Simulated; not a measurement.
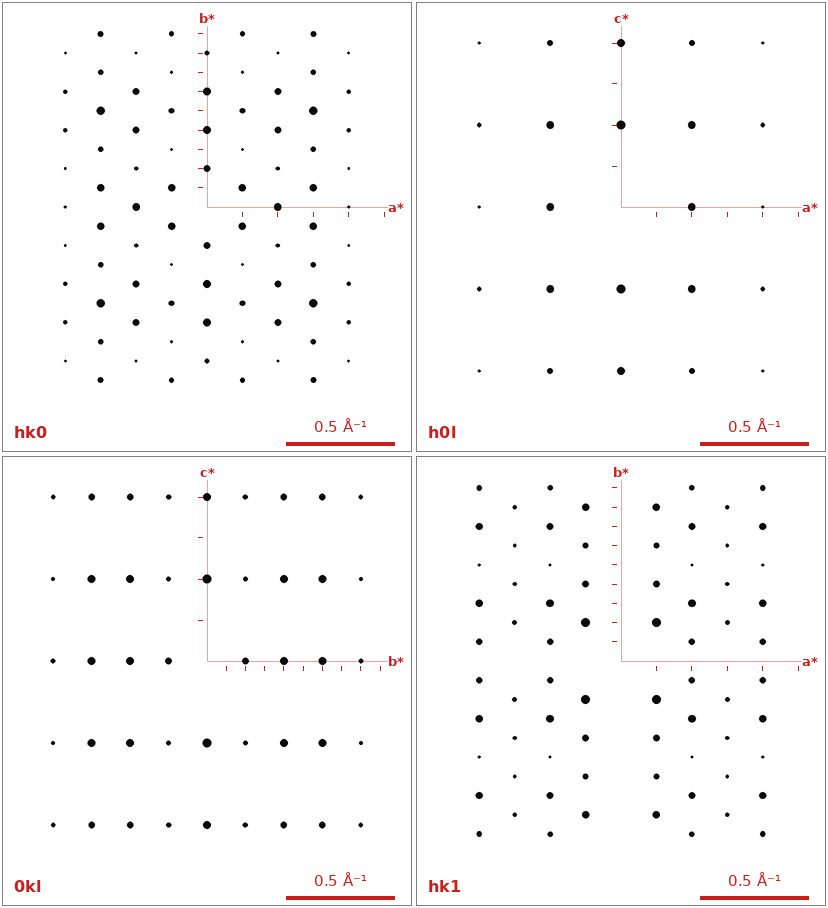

Four undistorted layers of reciprocal space, calculated for a single crystal (X-rays, kinematic |F|², B = 0.5 Å²). Tick marks count the reciprocal lattice steps of the conventional cell along each axis.

The compound is BeCl2. Structure: the end point of a relaxation with DFT, PAW plane waves, pbe; the starting structure was generated, so it need not be a known form of this composition.

Read the reciprocal cell and give the direct cell.

Answer. a* = 0.165, b* = 0.089, c* = 0.190 Å⁻¹; the cell is orthorhombic with a = 6.08 Å, b = 11.19 Å, c = 5.25 Å.

Which reflection conditions do the layers show?

Answer. Reflections are present only under these conditions. hkl: h + k + l = 2n; hk0: h + k = 2n; h0l: h = 2n, l = 2n; 0kl: k = 2n, l = 2n; h00: h = 2n; 0k0: k = 2n; 00l: l = 2n. The lattice is body-centred (I).

Which space groups fit?

Answer. The intensities have Laue symmetry mmm (the hk0 layer shows 2mm, hk1 shows 2mm). With these conditions the candidates are Iba2 (No. 45), Ibam (No. 72). Diffraction geometry alone does not choose among them; the structure has Ibam.

Run time: the run behind this (6 atoms in its input) took 58 s of wall time on 2 threads (processor not recorded). Launch command: `dft run input.yaml --threads 2 --pin off --max-ram 3584MiB --backend cpu --events-out ev --progress --plain --runs-dir out`. The program was a development build.
